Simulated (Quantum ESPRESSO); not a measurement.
# Projected density-of-states run of MnO2 (part 3 of 3)

MnO2 (Fm-3m, 3 atoms in the cell); Kohn-Sham DFT of a periodic cell, PBEsol, DFT+U, PseudoDojo 0.4.1 SR PBEsol standard, no spin polarisation (Quantum ESPRESSO 7.5); cutoff 1306.15 eV, 5×5×5 k-mesh, Gaussian smearing of 0.05 eV. The structure was built on a prototype by a generator; it need not be a known phase.

Geometry of the input (Å; fractional positions):
```
0.0000  2.3129  2.3129
2.3129  0.0000  2.3129
2.3129  2.3129  0.0000
Mn 0.0000  0.0000  0.0000
O  0.2500  0.2500  0.2500
O  0.7500  0.7500  0.7500
```

### Log, continued
```
   -66.1890 -35.0793 -35.0324 -35.0313  -6.2454  -4.7863   7.1884   7.1892
     8.6867   9.2096   9.3040   9.3043  11.0017  11.0026  15.6431  17.0426
    17.0436  23.8515  26.6277  30.8098  30.8100  33.8995  33.8997  38.0148

          k =-0.2828-0.2828 0.8485 (  2656 PWs)   bands (ev):

   -66.1883 -35.0771 -35.0484 -35.0353  -5.5937  -5.2065   5.7308   7.2467
     7.6210   9.4524  10.1944  10.7742  10.8016  11.1457  15.6844  16.5407
    16.9455  24.4461  27.0475  30.5149  32.0036  32.4134  33.7426  38.1035

          k =-0.1414-0.1414 0.7071 (  2634 PWs)   bands (ev):

   -66.1884 -35.0785 -35.0545 -35.0424  -5.5774  -4.8921   4.3949   7.0483
     7.1797  10.2183  10.3666  10.7875  10.7961  12.5422  15.6606  16.3718
    16.7544  24.5475  27.7135  28.2684  31.9029  32.9536  35.5171  36.6356

          k =-0.5657 0.5657-0.0000 (  2634 PWs)   bands (ev):

   -66.1884 -35.0785 -35.0544 -35.0424  -5.5774  -4.8921   4.3949   7.0484
     7.1796  10.2183  10.3662  10.7876  10.7964  12.5423  15.6606  16.3725
    16.7536  24.5475  27.7135  28.2684  31.9029  32.9535  35.5171  36.6355

          k =-0.4243 0.7071-0.1414 (  2663 PWs)   bands (ev):

   -66.1884 -35.0721 -35.0560 -35.0416  -5.6382  -4.9488   5.1381   6.0518
     8.4202   9.2412  10.3756  11.0037  11.0243  11.9503  16.0124  16.0548
    16.8433  24.6888  27.0026  30.0124  30.5313  33.1948  34.9411  37.0101

          k =-0.2828 0.8485-0.2828 (  2656 PWs)   bands (ev):

   -66.1883 -35.0771 -35.0484 -35.0353  -5.5938  -5.2064   5.7306   7.2470
     7.6209   9.4524  10.1943  10.7741  10.8018  11.1459  15.6840  16.5406
    16.9459  24.4461  27.0475  30.5149  32.0036  32.4134  33.7425  38.1035

          k =-0.8485 0.2828 0.2828 (  2656 PWs)   bands (ev):

   -66.1883 -35.0771 -35.0475 -35.0362  -5.5938  -5.2064   5.7309   7.2466
     7.6211   9.4522  10.1943  10.7732  10.8024  11.1460  15.6841  16.5414
    16.9452  24.4462  27.0475  30.5149  32.0037  32.4132  33.7426  38.1036

          k =-0.7071 0.4243 0.1414 (  2663 PWs)   bands (ev):

   -66.1884 -35.0714 -35.0562 -35.0421  -5.6382  -4.9488   5.1387   6.0518
     8.4201   9.2402  10.3762  11.0037  11.0242  11.9503  16.0127  16.0550
    16.8429  24.6889  27.0026  30.0124  30.5312  33.1949  34.9412  37.0100

          k =-0.4243 0.4243 0.1414 (  2656 PWs)   bands (ev):

   -66.1883 -35.0767 -35.0488 -35.0354  -5.5937  -5.2064   5.7312   7.2464
     7.6212   9.4521  10.1941  10.7741  10.8018  11.1455  15.6852  16.5411
    16.9446  24.4462  27.0475  30.5148  32.0036  32.4134  33.7426  38.1035

          k =-0.2828 0.5657 0.0000 (  2663 PWs)   bands (ev):

   -66.1884 -35.0713 -35.0566 -35.0418  -5.6382  -4.9489   5.1382   6.0518
     8.4200   9.2414  10.3757  11.0037  11.0240  11.9502  16.0118  16.0560
    16.8428  24.6889  27.0027  30.0125  30.5312  33.1948  34.9411  37.0100

          k =-0.1414 0.7071-0.1414 (  2634 PWs)   bands (ev):

   -66.1884 -35.0778 -35.0551 -35.0424  -5.5774  -4.8922   4.3948   7.0482
     7.1797  10.2187  10.3667  10.7877  10.7959  12.5424  15.6593  16.3724
    16.7547  24.5476  27.7135  28.2685  31.9028  32.9535  35.5170  36.6354

          k =-0.7071 0.1414 0.4243 (  2663 PWs)   bands (ev):

   -66.1884 -35.0709 -35.0562 -35.0425  -5.6382  -4.9489   5.1381   6.0520
     8.4199   9.2416  10.3753  11.0041  11.0238  11.9503  16.0118  16.0551
    16.8437  24.6889  27.0027  30.0125  30.5312  33.1948  34.9411  37.0100

          k =-0.5657 0.2828 0.2828 (  2656 PWs)   bands (ev):

   -66.1883 -35.0767 -35.0480 -35.0362  -5.5938  -5.2064   5.7309   7.2470
     7.6211   9.4522  10.1943  10.7731  10.8020  11.1458  15.6852  16.5405
    16.9453  24.4462  27.0475  30.5148  32.0037  32.4132  33.7426  38.1036

     the Fermi energy is    11.6549 ev

!    total energy              =    -282.98324899 Ry
     estimated scf accuracy    <       0.00000010 Ry
     smearing contrib. (-TS)   =      -0.00020872 Ry
     internal energy E=F+TS    =    -282.98304028 Ry

     The total energy is F=E-TS. E is the sum of the following terms:
     one-electron contribution =    -100.25616776 Ry
     hartree contribution      =      67.31211015 Ry
     xc contribution           =     -52.55531257 Ry
     ewald contribution        =    -197.77861799 Ry
     Hubbard energy            =       0.29494790 Ry

     convergence has been achieved in 100 iterations

     Forces acting on atoms (cartesian axes, Ry/au):

     atom    1 type  1   force =    -0.00000033   -0.00000090   -0.00000089
     atom    2 type  2   force =     0.00000973   -0.00002599   -0.00001616
     atom    3 type  2   force =    -0.00000940    0.00002689    0.00001704

     Total force =     0.000046     Total SCF correction =     0.000090
     SCF correction compared to forces is large: reduce conv_thr to get better values

=------------------------------------------------------------------------------=
   JOB DONE.
=------------------------------------------------------------------------------=
```

### File nscf.out
```
This program is part of the open-source Quantum ESPRESSO suite
     for quantum simulation of materials; please cite
         "P. Giannozzi et al., J. Phys.:Condens. Matter 21 395502 (2009);
         "P. Giannozzi et al., J. Phys.:Condens. Matter 29 465901 (2017);
         "P. Giannozzi et al., J. Chem. Phys. 152 154105 (2020);
          URL
     in publications or presentations arising from this work. More details at

     Atomic positions and unit cell read from directory:
     ./tmp/pwscf.save/

     [opt_tetra]  Optimized tetrahedron method is used.

     G-vector sticks info
     --------------------
     sticks:   dense  smooth     PW     G-vecs:    dense   smooth      PW
     Sum        1015    1015    313                21187    21187    3695

     Using Slab Decomposition

     bravais-lattice index     =            0
     lattice parameter (alat)  =       6.1811  a.u.
     unit-cell volume          =     166.9871 (a.u.)^3
     number of atoms/cell      =            3
     number of atomic types    =            2
     number of electrons       =        27.00
     number of Kohn-Sham states=           24
     kinetic-energy cutoff     =      96.0000  Ry
     charge density cutoff     =     384.0000  Ry
     Exchange-correlation= PBESOL
                           (   1   4  10   8   0   0   0)
     Hubbard projectors: ortho-atomic
     Hubbard parameters of DFT+U (Dudarev formulation) in eV:
     U(Mn-3d) =  7.0000

     Internal variables: lda_plus_u =T, lda_plus_u_kind = 0

     Internal variables: orbital_resolved =F, hub_pot_fix =F, apply_U = F

     celldm(1)=   6.181102  celldm(2)=   0.000000  celldm(3)=   0.000000
     celldm(4)=   0.000000  celldm(5)=   0.000000  celldm(6)=   0.000000

     crystal axes: (cart. coord. in units of alat)
               a(1) = (   0.000000   0.707107   0.707107 )
               a(2) = (   0.707107   0.000000   0.707107 )
               a(3) = (   0.707107   0.707107   0.000000 )

     reciprocal axes: (cart. coord. in units 2 pi/alat)
               b(1) = ( -0.707107  0.707107  0.707107 )
               b(2) = (  0.707107 -0.707107  0.707107 )
               b(3) = (  0.707107  0.707107 -0.707107 )

     PseudoPot. # 1 for Mn read from file:
     Mn.upf
     Pseudo is Norm-conserving + core correction, Zval = 15.0
     Generated using ONCVPSP code by D. R. Hamann
     Using radial grid of 1448 points,  6 beta functions with:
                l(1) =   0
                l(2) =   0
                l(3) =   1
                l(4) =   1
                l(5) =   2
                l(6) =   2

     PseudoPot. # 2 for O  read from file:
     O.upf
     Pseudo is Norm-conserving + core correction, Zval =  6.0
     Generated using ONCVPSP code by D. R. Hamann
     Using radial grid of  936 points,  5 beta functions with:
                l(1) =   0
                l(2) =   0
                l(3) =   1
                l(4) =   1
                l(5) =   2

     atomic species   valence    mass     pseudopotential
     Mn               15.00    54.93800     Mn( 1.00)
     O                 6.00    15.99900     O ( 1.00)

     No symmetry found

   Cartesian axes

     site n.     atom                  positions (alat units)
         1        Mn     tau(   1) = (   0.0000000   0.0000000   0.0000000  )
         2        O      tau(   2) = (   0.3535534   0.3535534   0.3535534  )
         3        O      tau(   3) = (   1.0606602   1.0606602   1.0606602  )

     number of k points=   260 (tetrahedron method)

     Number of k-points >= 100: set verbosity='high' to print them.

     Dense  grid:    21187 G-vectors     FFT dimensions: (  40,  40,  40)

     The potential is recalculated from file :
     ./tmp/pwscf.save/charge-density

     Number of Hubbard iterations with fixed ns =  5

     STARTING HUBBARD OCCUPATIONS:

     =================== HUBBARD OCCUPATIONS ===================
     ------------------------ ATOM    1 ------------------------
     Tr[ns(  1)] =   5.30071
     eigenvalues:
       0.231  0.231  0.231  0.979  0.979
     eigenvectors (columns):
       0.000 -0.001  0.000 -0.976  0.219
      -0.321  0.573 -0.754 -0.000  0.000
       0.354 -0.666 -0.656  0.000 -0.000
       0.000  0.000 -0.000 -0.219 -0.976
       0.878  0.478 -0.011  0.000  0.000
     occupation matrix ns (before diag.):
       0.979  0.000 -0.000 -0.000  0.000
       0.000  0.231  0.000 -0.000  0.000
      -0.000  0.000  0.231 -0.000 -0.000
      -0.000 -0.000 -0.000  0.979 -0.000
       0.000  0.000 -0.000 -0.000  0.231

     Number of occupied Hubbard levels =    5.3007

     Atomic wfc used for Hubbard projectors are orthogonalized

     Starting wfcs are   18 randomized atomic wfcs +    6 random wfcs

     Band Structure Calculation
     Davidson diagonalization with overlap

     ethr =  3.70E-11,  avg # of iterations = 31.0

     End of band structure calculation

     Number of k-points >= 100: set verbosity='high' to print the bands.

     the Fermi energy is    11.6264 ev
     (compare with:    11.6549 eV, computed in scf)

=------------------------------------------------------------------------------=
   JOB DONE.
=------------------------------------------------------------------------------=
```

### File projwfc.out
```
This program is part of the open-source Quantum ESPRESSO suite
     for quantum simulation of materials; please cite
         "P. Giannozzi et al., J. Phys.:Condens. Matter 21 395502 (2009);
         "P. Giannozzi et al., J. Phys.:Condens. Matter 29 465901 (2017);
         "P. Giannozzi et al., J. Chem. Phys. 152 154105 (2020);
          URL
     in publications or presentations arising from this work. More details at

     ./tmp/pwscf.save/

     IMPORTANT: XC functional enforced from input :
     Exchange-correlation= PBESOL
                           (   1   4  10   8   0   0   0)
     Any further DFT definition will be discarded
     Please, verify this is what you really want

     G-vector sticks info
     --------------------
     sticks:   dense  smooth     PW     G-vecs:    dense   smooth      PW
     Sum        1015    1015    313                21187    21187    3695

     Using Slab Decomposition

     Optimized tetrahedron method (read from file)
     [opt_tetra]  Optimized tetrahedron method is used.

     Calling projwave ....

  Problem Sizes
  natomwfc =           18
  nbnd     =           24
  nkstot   =          260
  npwx     =         2691
  nkb      =           44

     Atomic states used for projection
     (read from pseudopotential files):

     state #   1: atom   1 (Mn ), wfc  1 (l=0 m= 1)
     state #   2: atom   1 (Mn ), wfc  2 (l=1 m= 1)
     state #   3: atom   1 (Mn ), wfc  2 (l=1 m= 2)
     state #   4: atom   1 (Mn ), wfc  2 (l=1 m= 3)
     state #   5: atom   1 (Mn ), wfc  3 (l=2 m= 1)
     state #   6: atom   1 (Mn ), wfc  3 (l=2 m= 2)
     state #   7: atom   1 (Mn ), wfc  3 (l=2 m= 3)
     state #   8: atom   1 (Mn ), wfc  3 (l=2 m= 4)
     state #   9: atom   1 (Mn ), wfc  3 (l=2 m= 5)
     state #  10: atom   1 (Mn ), wfc  4 (l=0 m= 1)
     state #  11: atom   2 (O  ), wfc  1 (l=0 m= 1)
     state #  12: atom   2 (O  ), wfc  2 (l=1 m= 1)
     state #  13: atom   2 (O  ), wfc  2 (l=1 m= 2)
     state #  14: atom   2 (O  ), wfc  2 (l=1 m= 3)
     state #  15: atom   3 (O  ), wfc  1 (l=0 m= 1)
     state #  16: atom   3 (O  ), wfc  2 (l=1 m= 1)
     state #  17: atom   3 (O  ), wfc  2 (l=1 m= 2)
     state #  18: atom   3 (O  ), wfc  2 (l=1 m= 3)

[... projections at each k point ...]
Lowdin Charges:

     Atom #   1: total charge =  13.7252, s =  2.4342,
     Atom #   1: total charge =  13.7252, p =  5.9971, pz=  1.9990, px=  1.9990, py=  1.9990,
     Atom #   1: total charge =  13.7252, d =  5.2939, dz2=  1.9530, dxz=  0.4625, dyz=  0.4625, dx2-y2=  1.9536, dxy=  0.4624,
     Atom #   2: total charge =   6.5958, s =  1.8197,
     Atom #   2: total charge =   6.5958, p =  4.7761, pz=  1.5914, px=  1.5927, py=  1.5921,
     Atom #   2: total charge =   6.5958, d =  0.0000, dz2=  0.0000, dxz=  0.0000, dyz=  0.0000, dx2-y2=  0.0000, dxy=  0.0000,
     Atom #   3: total charge =   6.5958, s =  1.8197,
     Atom #   3: total charge =   6.5958, p =  4.7761, pz=  1.5914, px=  1.5927, py=  1.5921,
     Atom #   3: total charge =   6.5958, d =  0.0000, dz2=  0.0000, dxz=  0.0000, dyz=  0.0000, dx2-y2=  0.0000, dxy=  0.0000,
     Spilling Parameter:   0.0031

=------------------------------------------------------------------------------=
   JOB DONE.
=------------------------------------------------------------------------------=
```

### File occup.txt
```
 0.3186 -0.2747  0.0194  0.1390 -0.3268
-0.2747  0.2441 -0.0588 -0.1429  0.2419
 0.0194 -0.0588  0.2470  0.1432  0.2130
 0.1390 -0.1429  0.1432  0.1345 -0.0149
-0.3268  0.2419  0.2130 -0.0149  0.5558
 0.0000  0.0000  0.0000  0.0000  0.0000
 0.0000  0.0000  0.0000  0.0000  0.0000
 0.0000  0.0000  0.0000  0.0000  0.0000
 0.0000  0.0000  0.0000  0.0000  0.0000
 0.0000  0.0000  0.0000  0.0000  0.0000
 0.0000  0.0000  0.0000  0.0000  0.0000
 0.0000  0.0000  0.0000  0.0000  0.0000
 0.0000  0.0000  0.0000  0.0000  0.0000
 0.0000  0.0000  0.0000  0.0000  0.0000
 0.0000  0.0000  0.0000  0.0000  0.0000
```

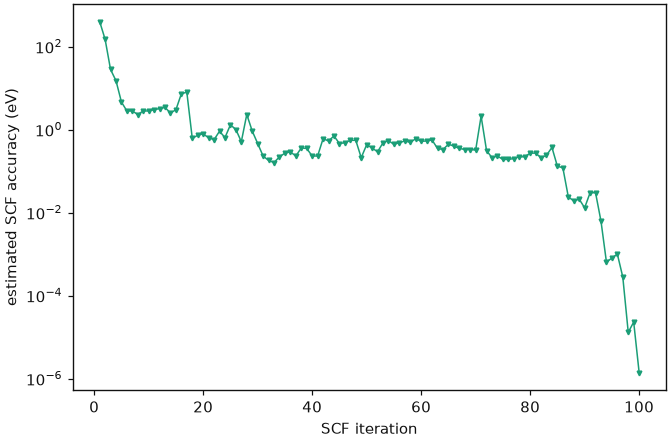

**Figure 1.** Convergence of the self-consistent field: estimated SCF accuracy against the iteration. The field takes 100 iterations in all.

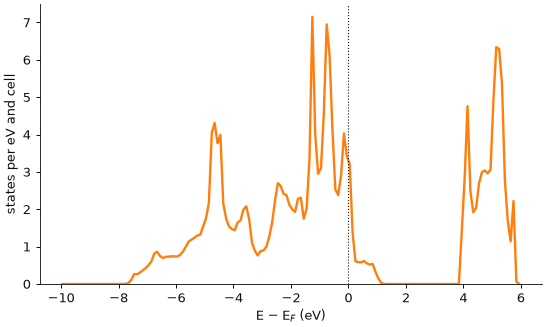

**Figure 2.** Density of states from the levels on the mesh of the run, whose fine structure reflects that mesh, with energies from the Fermi level of the run. At the top of the window the curve may fall because the computed bands end.

### Summary

- outcome: converged
- space group (tolerance 0.01 Å): Fm-3m (225)
- electrons treated: 27
- free energy: −3850.1832 eV
- Fermi energy: 11.655 eV
- gap on the k-point mesh: none (metallic)
- largest force (length of the vector): 0.001 eV/Å
- wall time: 7.9 min
- peak memory: 0.34 GiB

### Notes

Notes on the run: SCF correction compared to forces is large. Points of doubt noted for this run: coarse mesh. The run has no spin polarisation, so a magnetic state may lie lower.

Hardware used: one thread of Intel Xeon Platinum 8559C (Emerald Rapids). The host was shared with other jobs.
